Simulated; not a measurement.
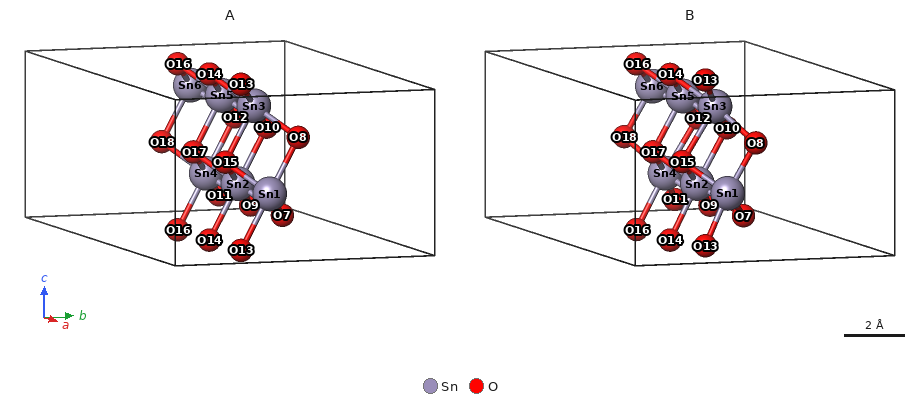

Two geometries of a wire of composition SnO2, drawn at one scale. One is the start of a relaxation, the other its converged end. Style: ball-and-stick. Shown: the cell of the calculation, with the vacuum cut short, slightly off an axis.

Theory: DFT PBE, scalar-relativistic, plane waves, PAW. (plane-wave cutoff 420 eV; k-point mesh 1 × 1 × 6; occupations gaussian; smearing width 0.05 eV; no spin polarisation; cell relaxed at fixed a, b, alpha, beta, gamma; force threshold 0.02 eV/Å; at most 45 steps)

Q: Which of the two is the end point?

A: Structure B is the relaxed one. Case: armchair ribbon, 6 formula units a period. Over 5 accepted moves (7 points after the start) the energy falls by 1.592 eV per cell of the calculation. The largest force component goes from 2.1 to 0.0092 eV/Å. The line search rejected the trial step at point 4 of the run, counted from 0. The SCF was repeated once at an unchanged geometry on a basis and grid sized afresh for the cell, which shifted the energy by 3.0 meV per cell of the calculation at most. The largest moves relative to the centre of the atoms, 0.22 Å, are those of O8, O11, O13 and O18. By element the largest moves are O 0.22 Å, Sn 0.21 Å. Along the periodic axis the drawn cell goes c 5.590 → 5.576 Å (−0.3 %). Near-neighbour distances that change, for instance: Sn1–O13 2.120 → 1.941 Å, Sn3–O10 2.120 → 2.170 Å, Sn1–O15 2.120 → 2.071 Å, Sn2–O15 2.120 → 2.155 Å. Bond angles that change, for instance: O8–Sn1–O13 180.0° → 162.2°, O7–Sn3–O15 180.0° → 169.1°, O7–Sn3–O8 99.1° → 107.5°. Cost: 56 s on 4 threads of Intel(R) Xeon(R) 6975P-C (Granite Rapids), on a shared host, peak memory 2.5 GiB.
